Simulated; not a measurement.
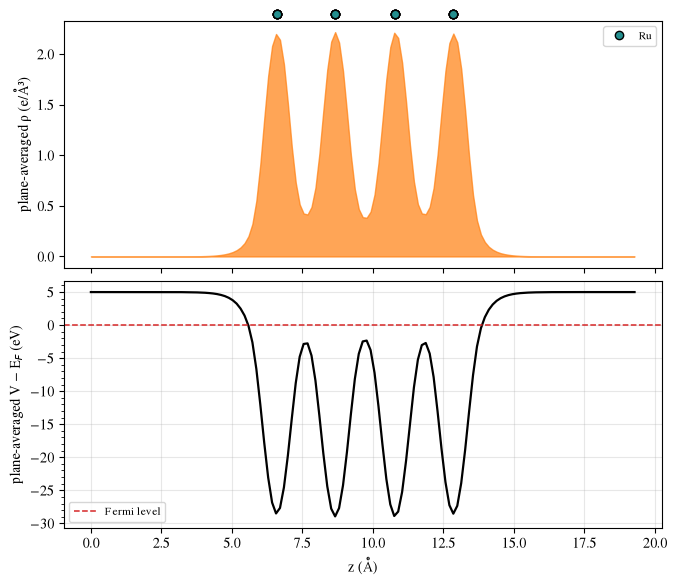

Figure 1: Ru (slab). Plane average of the electrostatic potential (local pseudopotential plus Hartree) felt by an electron and of the valence charge density (pseudo) across the slab. Circles mark the heights of the atoms.

Computed without spin polarisation.

All numbers below come from DFT PBE-D3(BJ), scalar-relativistic, plane waves, PAW.

Core electrons are frozen (PAW), and the valence fields are smoothed inside the atomic spheres.

Question: How far below the vacuum level is the Fermi level?

Answer: The potential is flat in the vacuum, 4.99 eV above the Fermi level; this is the work function, the same on both faces.

Question: How thick is the slab, and how wide the vacuum?

Answer: The outermost nuclei are 6.3 Å apart, in 4 atomic planes; the rest of the cell's height, 13.1 Å, is vacuum.

The PBE-D3(BJ) relaxation behind this (24 atoms in its input) needed 57 s of wall time on 4 threads of Intel Xeon Platinum 8488C (Sapphire Rapids), with a peak memory of 3.6 GiB. The host was shared with other jobs. The program was a development build.
